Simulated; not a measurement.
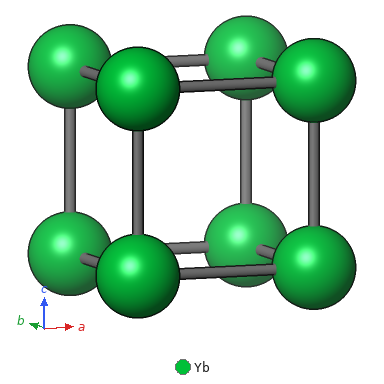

System: Yb, space group Pm-3m (No. 221). The picture shows the conventional cell.

The given structure:
```
CELL_PARAMETERS angstrom
3.12922 0.00000 0.00000
0.00000 3.12922 0.00000
0.00000 0.00000 3.12922
ATOMIC_POSITIONS crystal
Yb 0.00000 0.00000 0.00000
```

Method: plane-wave DFT, scalar-relativistic PAW made under PBE with cores redone for the functional, no dispersion; the given relaxed cell is scaled uniformly, energy at zero smearing counts from the unscaled cell, pressure at the given Fermi-Dirac smearing is positive in compression. Level: LDA, no spin polarisation.

wave cutoff 420 eV; smearing width 0.1 eV; k mesh 11×11×11.

V(given) is 30.64 Å³/atom; the printed pressures vanish at a volume slightly off the minimum of the energy fit, as a finite basis (Pulay stress) and smearing make them.

What does the calculation give for the energy change per atom and pressure against V/V(given)? The V/V(given) takes the values 0.88, 0.92, 0.96, 1.00, 1.04, 1.08, 1.12.

A third-order Birch–Murnaghan fit gives V0 = 30.20 Å³/atom, B0 = 19.9 GPa and B′ = 4.8. The energy change per atom is 26.52 meV at V/V(given) 0.88 and 26.93 meV at 1.12; the lowest computed point is at V/V(given) 1.00 (0.00 meV), in a single well. The pressure falls from 3.19 GPa at V/V(given) 0.88 to −1.59 GPa at 1.12, and changes sign near 1.00.

| V/V(given) | energy change per atom (meV) | pressure (GPa) |
| --- | --- | --- |
| 0.88 | 26.52 | 3.19 |
| 0.92 | 9.20 | 1.90 |
| 0.96 | 0.97 | 0.87 |
| 1.00 | 0.00 | 0.04 |
| 1.04 | 4.80 | −0.63 |
| 1.08 | 14.11 | −1.16 |
| 1.12 | 26.93 | −1.59 |

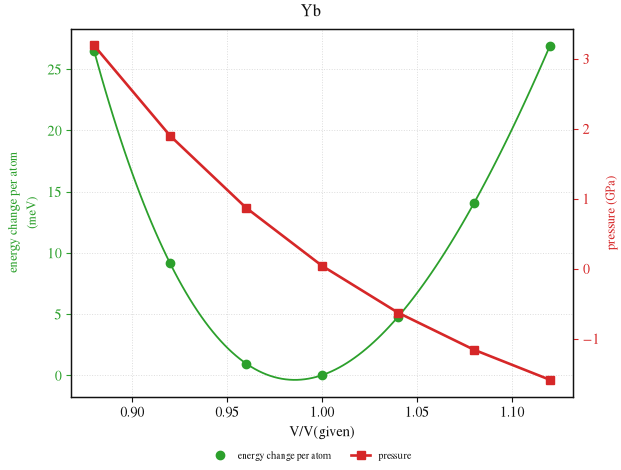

Timing: 7 timed runs behind this took 0.74 to 1.1 s of wall time each (median 0.81 s), on 2 threads (processor not recorded). The program was a development build.
